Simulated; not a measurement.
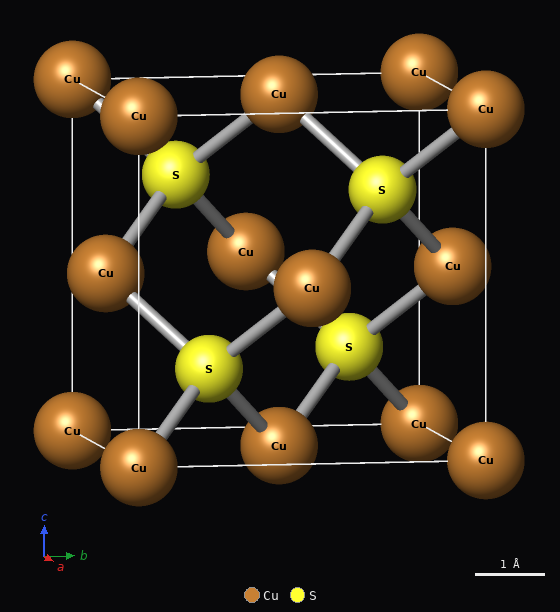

Reference structure: solid CuS (built on the zincblende type). Style: ball-and-stick. Shown: the conventional cell (4 times the calculation's cell), slightly off an axis. Lengths and directions refer to the drawn axes.

Theory: DFT PBEsol, scalar-relativistic, plane waves, PAW. Settings: plane-wave cutoff 420 eV; k-point mesh 10 × 10 × 10; occupations gaussian; smearing width 0.05 eV; collinear spin.

The variant: The cell is strained by +0.5 % along [0 1 1], −0.5 % along [0 1 −1], none along the third axis (volume 0.0 %), the atoms keeping their fractional coordinates. No relaxation follows.

**What does the calculation give for the changed structure?**

The energy changes by less than 1 meV per atom. Pressure: 0.0 GPa before, 0.0 GPa after. The principal stresses (compression positive) are 0.7 GPa along [0 1 −1], −0.7 GPa along [0 1 1], none along the third axis. The largest forces, 0.073 eV/Å, act on Cu and S; on the Cu atom it points along −a. Near-neighbour distances before and after: Cu–S 2.219 → 2.211 to 2.226 Å. The space group (tolerance 0.01 Å) goes from F-43m (No. 216) to Imm2 (No. 44).

Run times: of two timed runs behind this (PBEsol single point; inputs of 2 atoms), the shorter needed 2.9 s of wall time and the longer 8.9 s, on 4 threads (processor not recorded). Launch command: `dft run input.yaml --threads 4 --pin off --max-ram 4096MiB --backend cpu --events-out ev --progress --plain --runs-dir out`. The program was a development build.
